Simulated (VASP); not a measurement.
```yaml
crystal:
  lattice:
    - [3.04798, 0.00000, 0.00000]
    - [0.00000, 3.04798, 0.00000]
    - [0.00000, 0.00000, 3.04798]
  atoms:
    - { symbol: Mg, position: [0.00000, 0.00000, 0.00000] }
```

Space group Pm-3m; a generated structure, not necessarily the stable one.

Level of theory: VASP 6.6.1, Kohn-Sham DFT of a periodic cell, revPBE, VASP PAW PBE potentials, recommended.

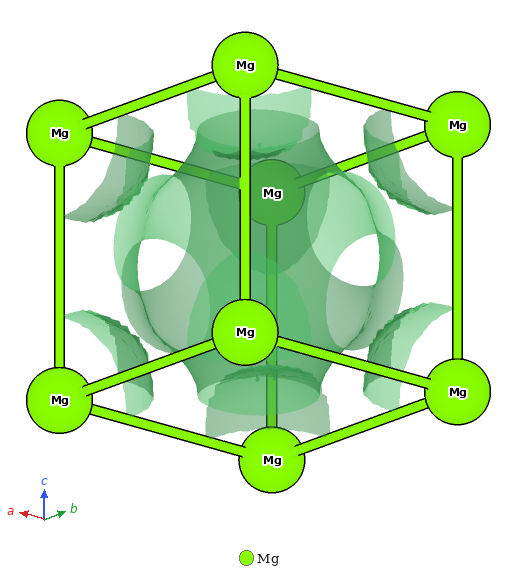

Mg. Isosurface of the ELF at 0.55 (green), seen at an oblique angle. Core shells and regions of very low density are left out. Sticks mark near contacts.

In a PAW calculation such maps are meaningful between the atoms, not at the nuclei.

Where are the electrons localised?

The surface consists of one network that runs through the whole crystal, counted in one cell of 1 atoms. Any copies at cell faces, edges or corners count once. There are no localised bonds or lone pairs at this value.

Values along some short contacts:
Mg–Mg (3.05 Å): the ELF peaks at about 0.75 between the atoms.

Time and hardware: the revPBE single point behind this took 8.8 s on one MPI rank of Intel Xeon Platinum 8488C (Sapphire Rapids). Command: `mpirun -np 1 vasp_std > vasp.out`. The host was shared with other jobs, which can slow a run.
